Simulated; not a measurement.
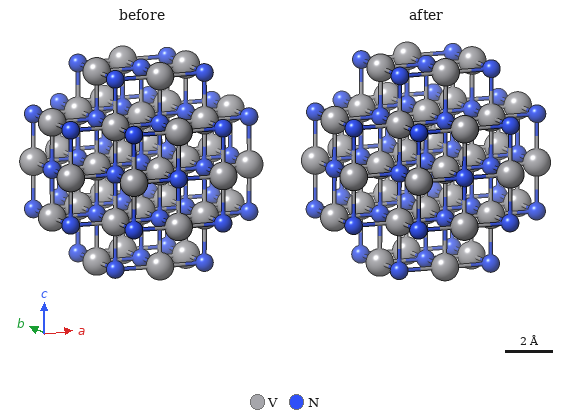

The structure of crystalline VN (a generated structure, set up in Fm-3m) before (left) and after (right) a relaxation, at one scale.

A ball-and-stick model of the conventional cell (4 times the calculation's cell), seen slightly off an axis. Lengths and directions refer to the drawn axes.

The start is a swapped structure (rocksalt).

Computed with DFT, PAW plane waves, r2SCAN+U. Set-up: plane-wave cutoff 500 eV; k-point mesh 10 × 10 × 10; occupations gaussian; smearing width 0.0665 eV; collinear spin; U = 2.71 eV on V d; cell and atoms relaxed; at most 60 steps.

Question: What changed between the two?

Answer: The energy falls by 44.5 meV per atom in 4 accepted moves (5 points after the start). The largest force component goes from 0.16 to 0.005 eV/Å. The pressure goes from 21.16 to 0.02 GPa. The SCF was repeated once at an unchanged geometry on a basis and grid sized afresh for the cell, which shifted the energy by 0.6 meV per atom at most. The largest moves relative to the cell, 0.010 Å, are those of V and N atoms. Largest moves by element: V 0.010 Å, N 0.010 Å. The drawn cell changes as follows: a = b = c 4.177 → 4.280 Å (+2.5 %), α 90.0° → 90.3°, β 90.0° → 89.7°, γ 90.0° → 90.3°; the volume changes by +7.6 %. Among the contacts that change: V–V 2.953 → 3.036 Å, N–V 2.070 → 2.140 Å, N–V 2.107 → 2.141 Å. The space group (tolerance 0.01 Å) goes from Cm (No. 8) to R-3m (No. 166). The program noted that the start was displaced slightly to test its symmetry. Cost: 3.6 min on 2 threads of AMD EPYC 7B13 (Zen 3), with other jobs on the host, peak memory 0.86 GiB.
